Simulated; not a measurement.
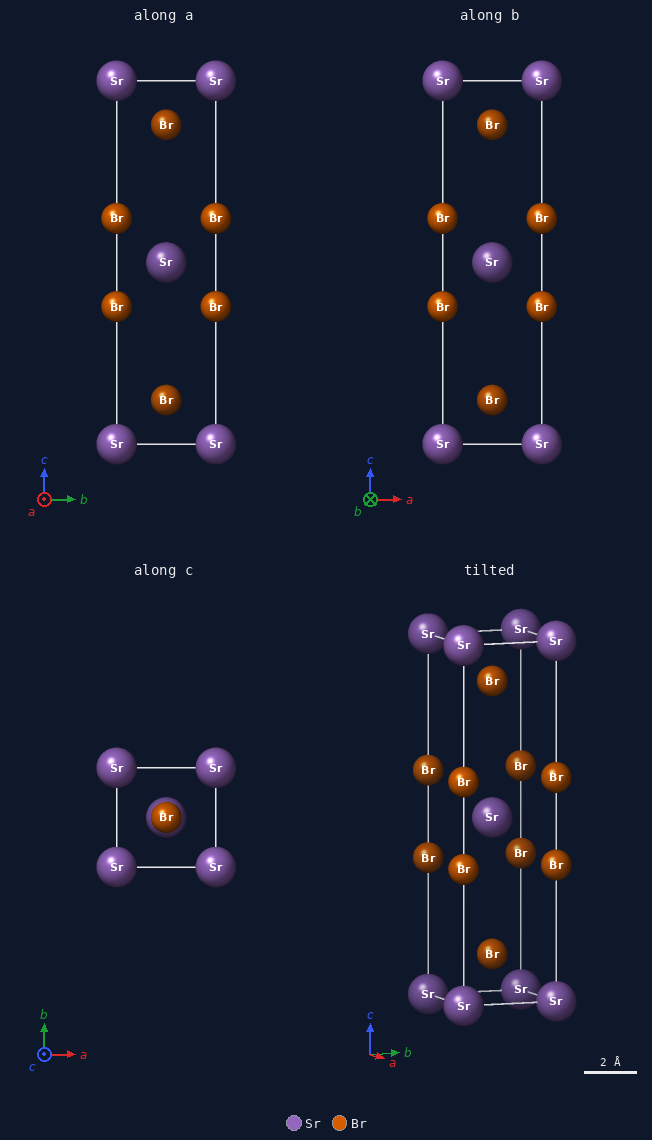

Spheres-only drawing of the structure, looking along the a axis, along the b axis, along the c axis and slightly off an axis. Lines trace the edges of the conventional unit cell.

Lattice parameters: a = 3.8801 Å, b = 3.8801 Å, c = 14.2121 Å, α = 90.000°, β = 90.000°, γ = 90.000°.

Question: Give the structure in the form of a CIF with its space group and independent sites, with free fractional coordinates to two decimals.

Answer:
```cif
data_structure
_symmetry_space_group_name_H-M 'I 4/m m m'
_symmetry_Int_Tables_number 139
_cell_length_a 3.8801
_cell_length_b 3.8801
_cell_length_c 14.2121
_cell_angle_alpha 90.000
_cell_angle_beta 90.000
_cell_angle_gamma 90.000
_cell_volume 213.97
loop_
_atom_site_label
_atom_site_type_symbol
_atom_site_symmetry_multiplicity
_atom_site_Wyckoff_symbol
_atom_site_fract_x
_atom_site_fract_y
_atom_site_fract_z
_atom_site_occupancy
Sr1 Sr 2 a 0.00 0.00 0.00 1
Br1 Br 4 e 0.00 0.00 0.38 1
```

The structure was taken from a structure type filled with these elements by a generator (whether the compound takes this form wasn't checked). The picture shows the end point of a geometry optimisation with DFT PBE, scalar-relativistic, plane waves, PAW.

Cost: the PBE cell relaxation behind this (3 atoms in its input) took 15 s on one thread of Arm Neoverse V2, with a peak memory of 0.41 GiB. Launch command: `dft run input.yaml --threads 1 --pin off --max-ram 2048MiB --backend cpu --events-out ev --progress --plain --runs-dir out`. The host was shared, and the program was a development build.
